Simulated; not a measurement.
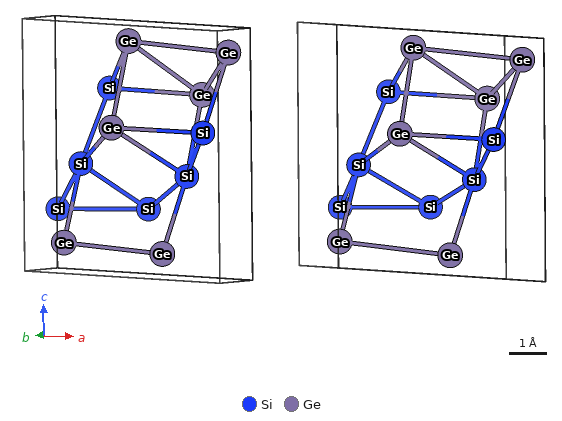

Two geometries of solid SiGe (a generated structure, set up in P1) (coarse preliminary run), drawn at one scale. One is the start of a relaxation, the other its converged end. Style: ball-and-stick. Shown: the cell of the calculation, reduced to other axes, from a free direction. Lengths and directions refer to the drawn axes.

All numbers below come from DFT PBE, scalar-relativistic, plane waves, PAW. Set-up: plane-wave cutoff 420 eV; k-point mesh 4 × 4 × 3; occupations gaussian; smearing width 0.1 eV; no spin polarisation; cell and atoms relaxed; force threshold 0.04 eV/Å; at most 25 steps.

Which geometry has the lower energy?

Answer. The left one is the relaxed one. Case: elements placed on the fcc lattice with like neighbours, relaxed further on a centred mesh. The atom that moves furthest relative to the cell is a Ge atom (0.15 Å roughly along [3 0 −1]). Largest moves by element: Ge 0.15 Å, Si 0.11 Å. Cell: a 6.014 → 5.673 Å (−5.7 %), b 6.023 → 6.069 Å (+0.8 %), c 6.757 → 7.035 Å (+4.1 %), α 99.6° → 102.2°, β 90.4° → 89.9°, γ 119.9° → 118.2°. Volume −0.4 %. Among the contacts that change: Ge–Ge 3.183 → 2.850 Å, Si–Si 3.360 → 3.032 Å, Ge–Si 3.277 → 3.006 Å, Ge–Ge 3.154 → 2.906 Å. Bond angles that change, for instance: Si–Ge–Ge 107.8° → 121.5°, Ge–Ge–Ge 111.6° → 121.6°, Si–Ge–Si 75.7° → 66.7°. The space group stays P1 (No. 1). The energy falls by 24.1 meV per atom in 7 accepted moves (9 points after the start). The largest force component goes from 0.17 to 0.019 eV/Å. The pressure goes from 0.59 to 0.01 GPa. The line search rejected the trial step at point 6 of the run, counted from 0. The SCF was repeated once at an unchanged geometry on a basis and grid sized afresh for the cell, which shifted the energy by 0.1 meV per atom at most. Cost: 2 min on 4 threads of Arm Neoverse V1 (shared host), peak memory 0.84 GiB.
